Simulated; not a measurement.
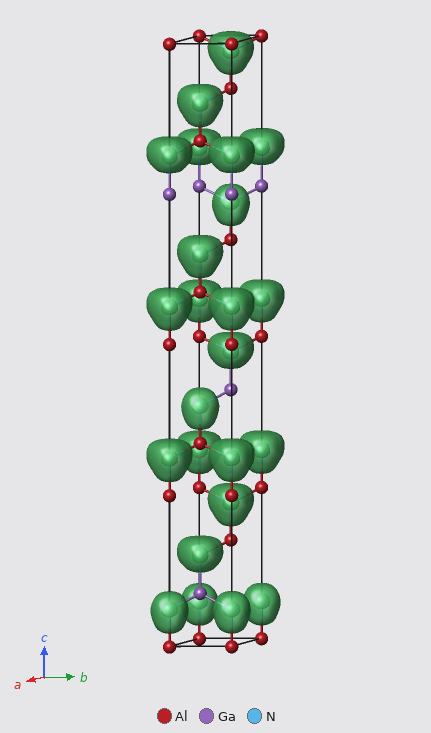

Figure. Al₃GaN₄. Isosurface of the ELF at 0.65 (green), seen at an oblique angle. Only the valence region is drawn (cores and ρ < 0.01 e/Å³ removed). Sticks mark near contacts.

Space group R3m; started from the ordered alloy on zincblende lattice prototype, which need not be the ambient phase.

Theory: DFT, r2SCAN, plane waves, PAW.

> Where are the electrons localised?

The surface consists of twelve regions on N in which the atom's valence shell and bonds are merged, counted in one cell of 24 atoms. Any copies at cell faces, edges or corners count once.

Values along some short contacts:
Al–N (1.88 Å): the ELF peaks at about 0.90 in the valence shell of N, 0.7 Å from its nucleus, and is about 0.90 at the midpoint. Ga–N (1.93 Å): the ELF peaks at about 0.85 in the valence shell of N, 0.6 Å from its nucleus, and is about 0.50 at the midpoint.

> Does the calculation give a band gap?

It is gapped, with a Kohn–Sham gap of 3.5 eV on the k-point mesh (the band edges may lie off the mesh, which would make the gap smaller).

Time and hardware: the r2SCAN single point behind this (8 atoms in its input) took 20 s (wall time) on 4 threads of Arm Neoverse V2, with a peak memory of 0.7 GiB. Command: `dft run input.yaml --threads 4 --pin off --max-ram 6451MiB --backend cpu --events-out ev --progress --plain --runs-dir out`. The host was shared, and the program was a development build.
